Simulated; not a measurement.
System: wurtzite GaAs, space group P6_3mc, 4 atoms in the cell, relaxed with r2SCAN; unstrained, a = 3.994 Å, c = 6.585 Å (hexagonal axes). The cell is strained along x with the other two lengths held, and the atoms are relaxed again with r2SCAN. Points keep the names of the unstrained cell; those that the strain makes unlike carry their reduced coordinates. r2SCAN, built-in PAW set, no spin polarisation, no spin-orbit coupling, 12×12×4 k mesh, 500 eV cutoff.

At 0 % the lowest conduction levels at the points plotted lie 0.97 eV (Γ), 1.59 eV (L (0 ½ ½)), 1.59 eV (L (½ ½ ½)/(½ 0 ½)) and 1.61 eV (M (0 ½ 0)) above the valence top at Γ.

How does each level move from −3 % to +2.5 %?

Answer. Γ falls by 0.26 eV, L (0 ½ ½) goes from 1.52 through a maximum of 1.59 eV near 0 % to 1.45 eV, L (½ ½ ½)/(½ 0 ½) rises by 0.23 eV and M (0 ½ 0) falls by 0.46 eV. Unstrained, the L points are equivalent. At −3 % the lowest conduction level is 1.37 eV at L (½ ½ ½)/(½ 0 ½) and 1.52 eV at L (0 ½ ½) above the valence top, a splitting of 0.15 eV, or 50 meV for each 1 % of strain on average. The lowest is the one at Γ, over the whole range, so among these points the gap stays direct.

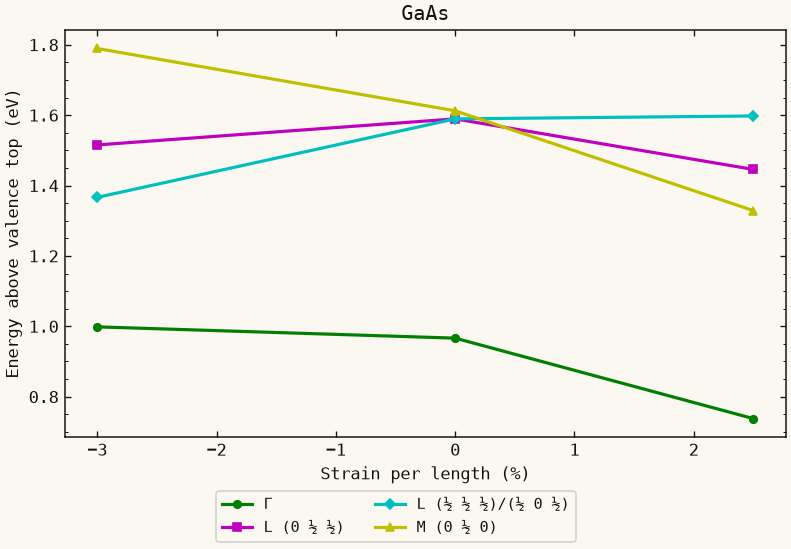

Lowest conduction level at each named k point, counted from the valence-band top at Γ.

```csv
strain,Γ (eV),L (0 ½ ½) (eV),L (½ ½ ½)/(½ 0 ½) (eV),M (0 ½ 0) (eV)
−3 %,1.00,1.52,1.37,1.79
0 %,0.97,1.59,1.59,1.61
+2.5 %,0.74,1.45,1.60,1.33
```

The strain splits the twofold valence top at Γ, and levels count from its highest part. Spin-orbit coupling is left out, which matters for As. The PAW data sets were made with another functional. LDA, GGA and most meta-GGA functionals understate gaps. The usual form of GaAs is zincblende.

Run times: 3 timed runs behind this (r2SCAN single point; inputs of 4 atoms) took 13 to 28 s of wall time each, on 4 threads of Arm Neoverse V1 or Arm Neoverse V2. Launch command: `dft run input.yaml --threads 4 --pin off --max-ram 4608MiB --backend cpu --events-out ev --progress --plain --runs-dir out`. The hosts were shared, so the times are rough. The program was a development build.
